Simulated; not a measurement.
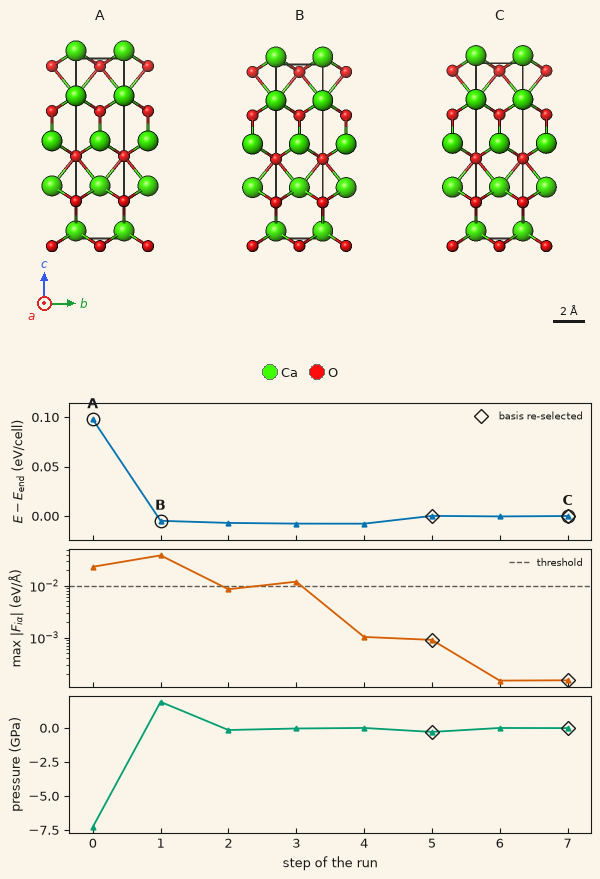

Frames of a relaxation of solid CaO (a generated structure, set up in I4_1md), marked on the history of the run. The picture is a ball-and-stick view of the conventional cell (2 times the calculation's cell), seen along the a axis. Lengths and directions refer to the drawn axes.

The run lets cell and atoms move.

Level of theory: Kohn-Sham DFT of a periodic cell, PBEsol with D3(BJ), built-in PAW.

Input
```yaml
crystal:
  lattice:
    - [-1.55296, 1.55296, 5.82128]
    - [1.55296, -1.55296, 5.82128]
    - [1.55296, 1.55296, -5.82128]
  atoms:
    - { symbol: Ca, position: [0.04236, 0.04236, 0.0] }
    - { symbol: Ca, position: [0.79236, 0.29236, 0.5] }
    - { symbol: O, position: [0.45764, 0.45764, 0.0] }
    - { symbol: O, position: [0.20764, 0.70764, 0.5] }
hamiltonian:
  xc: pbesol
  pseudopotentials: { kind: paw }
  dispersion: d3bj
kpoints:
  mp_grid: { grid: [9, 9, 9] }
scf:
  occupations: { method: fermi_dirac, width: 0.05 }
output:
  forces: true
  stress: true
  eigenvalues: true
relax:
  f_tol: 0.01
  max_steps: 40
  cell: { stress_tol: 0.05 }
```

Command:
```bash
dft run input.yaml --threads 2 --pin off --max-ram 5632MiB --backend cpu --events-out ev --progress --plain --runs-dir out
```

**Describe the path.**

The largest moves relative to the cell, 0.008 Å, are those of Ca and O atoms. Largest moves by element: O 0.008 Å, Ca 0.008 Å. Cell: a = b 3.106 → 3.032 Å (−2.4 %), c 11.643 → 11.337 Å (−2.6 %). Volume −7.2 %. Some distances before and after: Ca–Ca 3.299 → 3.214 Å, Ca–O 2.473 → 2.397 Å, Ca–Ca 3.106 → 3.032 Å, Ca–O 2.408 → 2.356 Å. The space group stays I4_1md (No. 109). Over 5 accepted moves (7 points after the start) the energy falls by 97.8 meV per cell of the calculation. The largest force component goes from 0.023 to 0.00015 eV/Å. Pressure: −7.28 GPa at the start and −0.01 GPa at the end. The SCF was repeated twice at an unchanged geometry on a basis and grid sized afresh for the cell, which shifted the energy by 7.9 meV per cell of the calculation at most. Energy changes below include the shifts from bases selected anew. From step 0 to 1: volume −8.4 %, energy −0.103 eV per cell of the calculation. From step 1 to 7: volume +1.3 %, energy +4.8 meV per cell of the calculation.

```json
{"step": "0", "E − E(0), meV/atom": "0.00", "largest force component, eV/Å": "0.0233", "pressure, GPa": "-7.28", "volume, Å³/atom": "14.039", "note": ""}
{"step": "1", "E − E(0), meV/atom": "-25.66", "largest force component, eV/Å": "0.0387", "pressure, GPa": "1.92", "volume, Å³/atom": "12.857", "note": ""}
{"step": "2", "E − E(0), meV/atom": "-26.19", "largest force component, eV/Å": "0.0086", "pressure, GPa": "-0.15", "volume, Å³/atom": "13.083", "note": ""}
{"step": "3", "E − E(0), meV/atom": "-26.37", "largest force component, eV/Å": "0.0120", "pressure, GPa": "-0.04", "volume, Å³/atom": "13.063", "note": ""}
{"step": "4", "E − E(0), meV/atom": "-26.39", "largest force component, eV/Å": "0.0010", "pressure, GPa": "0.00", "volume, Å³/atom": "13.061", "note": ""}
{"step": "5", "E − E(0), meV/atom": "-24.42", "largest force component, eV/Å": "0.0009", "pressure, GPa": "-0.29", "volume, Å³/atom": "13.061", "note": "same geometry, new basis"}
{"step": "6", "E − E(0), meV/atom": "-24.55", "largest force component, eV/Å": "0.0001", "pressure, GPa": "0.00", "volume, Å³/atom": "13.028", "note": ""}
{"step": "7", "E − E(0), meV/atom": "-24.45", "largest force component, eV/Å": "0.0002", "pressure, GPa": "-0.01", "volume, Å³/atom": "13.028", "note": "same geometry, new basis"}
```

Cost: the PBEsol+D3(BJ) cell relaxation behind this (4 atoms in its input) took 28 s on 2 threads of Arm Neoverse V2, with a peak memory of 0.39 GiB. The host was shared with other jobs. The program was a development build.
